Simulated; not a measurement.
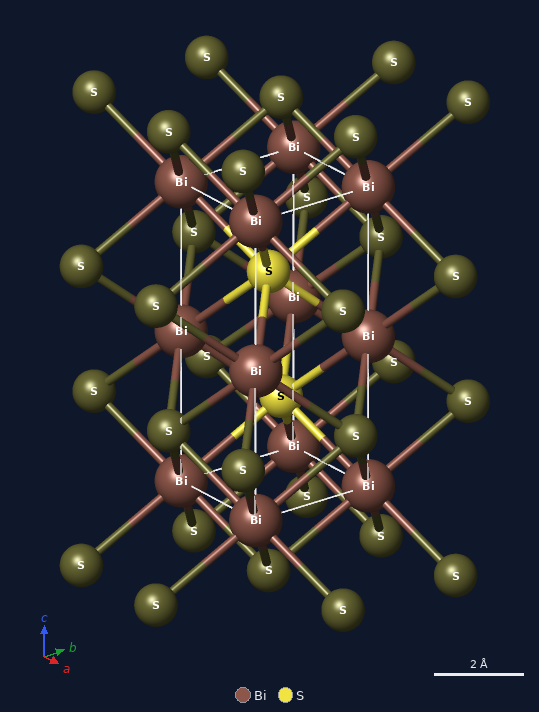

An orthographic ball-and-stick view of the structure, slightly off an axis. The conventional unit cell is drawn as a box. The bonded neighbours beyond the faces are included, in fainter colours.

BiS, nickel arsenide (NiAs) type, space group P6_3/mmc (No. 194), a = 4.253 Å, b = 4.253 Å, c = 6.938 Å, α = 90.00°, β = 90.00°, γ = 120.00°. Provenance: a structure type filled with these elements by a generator (whether the compound takes this form wasn't checked). Earlier steps of the study, as a rule a relaxation of our own, may have changed the cell and positions, so they can lie some per cent off the listed ones. It was run through an electronic-structure code as a DFT input.

This one geometry was computed with an electronic-structure code (DFT, plane waves, PAW) at five levels of theory: PBE with spin-orbit coupling, PBEsol, LDA, r2SCAN and PBE.

### Which level gives the highest pressure at this volume, and what does that say about its equilibrium volume?

Highest: PBE with spin-orbit coupling (1.2 GPa), which points to the largest equilibrium volume. Lowest, with the smallest volume: LDA (-4.2 GPa). Levels within 0.5 GPa of each other can't be told apart.

### How does the band gap change with the level of theory?

All levels give a metal, though semilocal functionals underestimate gaps and can close a small one.

### Collect the results in a table.

| level | cutoff (eV) | k-mesh of the run's cell | gap (eV) | pressure (GPa) |
| --- | --- | --- | --- | --- |
| PBE with spin-orbit coupling | 420 | 10×10×6 | metal | 1.2 |
| PBEsol | 420 | 10×10×6 | metal | -2.8 |
| LDA | 420 | 10×10×6 | metal | -4.2 |
| r2SCAN | 500 | 10×10×6 | metal | -1.0 |
| PBE | 420 | 10×10×6 | metal | 0.0 |

Gaps are taken on the k-mesh, the band path or extra points of each run.

Wall time of the runs with 4 atoms in the input: LDA single point, 3.9 s; PBEsol single point, 4 s; r2SCAN single point, 12 s; PBE single point, 26 s; PBE single point with spin-orbit coupling, 33 s. They ran on 2 threads of Arm Neoverse V2. Launch command: `dft run input.yaml --threads 2 --pin off --max-ram 2662MiB --backend cpu --events-out ev --progress --plain --runs-dir out`. Each time covers all that its run computed. The hosts were shared with other jobs. The program was a development build.
